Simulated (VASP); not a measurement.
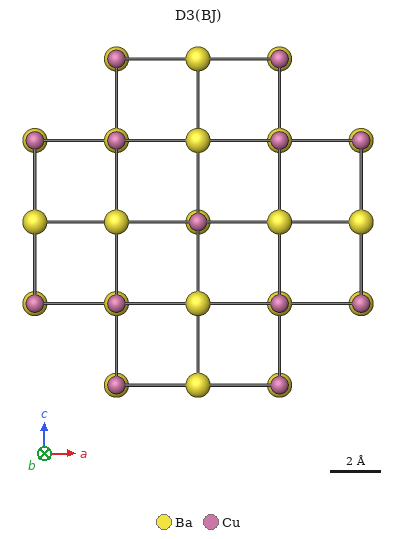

Solid BaCu (a generated structure, set up in Fm-3m), relaxed (cell and atoms) with several dispersion corrections. The picture shows the result with D3(BJ). The picture is a ball-and-stick view of the conventional cell (4 times the calculation's cell), seen along the b axis. Lengths and directions refer to the drawn axes.

Computed with VASP 6.6.1: r2SCAN, VASP PAW PBE potentials, recommended. Settings: plane-wave cutoff 600 eV; k-point mesh 8 × 8 × 8; occupations fermi-dirac; smearing width 0.05 eV; no spin polarisation.

```
dispersion correction  volume (Å³/atom)  a (Å)
               D3(BJ)            35.200  6.555
                   D4            35.671  6.584
                rVV10            35.443  6.570
                 none                 ?      ?
```

> Fill in the missing row.

With none the volume is the largest of the series, above D4 (35.671). The calculation gives 36.206 Å³/atom (a = 6.616 Å). In order of volume: D3(BJ) < rVV10 < D4 < none; the spread is 2.9 %.

Run times: 4 timed runs behind this (inputs of 2 atoms) took 6.7 to 13 min of wall time each, on one MPI rank of Intel Xeon Platinum 8375C (Ice Lake). Of these: r2SCAN cell relaxation, 6.7 min; r2SCAN+D3(BJ) cell relaxation, 13 min. The times give a sense of scale, and aren't a controlled comparison. The hosts were shared, so the times are rough.
